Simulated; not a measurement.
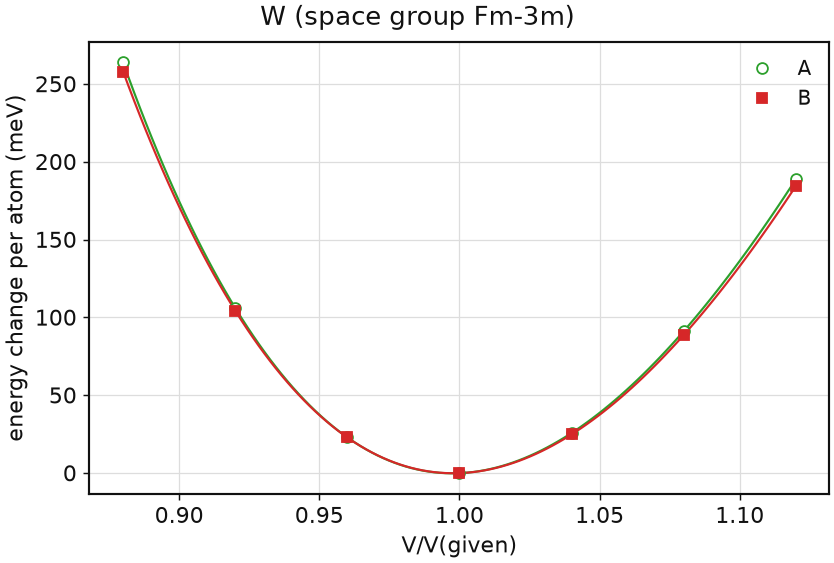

Plotted: energy change per atom against V/V(given), with one curve for each functional, for W (space group Fm-3m). The labels are replaced by letters. In alphabetical order the cases are: LDA; PBEsol.

Calculation: plane-wave DFT, scalar-relativistic PAW made under PBE with cores redone for the functional, no dispersion; the given relaxed cell is scaled uniformly, energy at zero smearing counts from the unscaled cell, pressure at the given Fermi-Dirac smearing is positive in compression. All runs: no spin polarisation.

wave cutoff 420 eV; smearing width 0.1 eV; k mesh 15×15×15.

**Which letter stands for which functional?**

A: LDA; B: PBEsol.

Timing: 14 timed runs behind this needed 0.7 to 0.92 s of wall time each (median 0.81 s), on 2 threads (processor not recorded). The program was a development build.
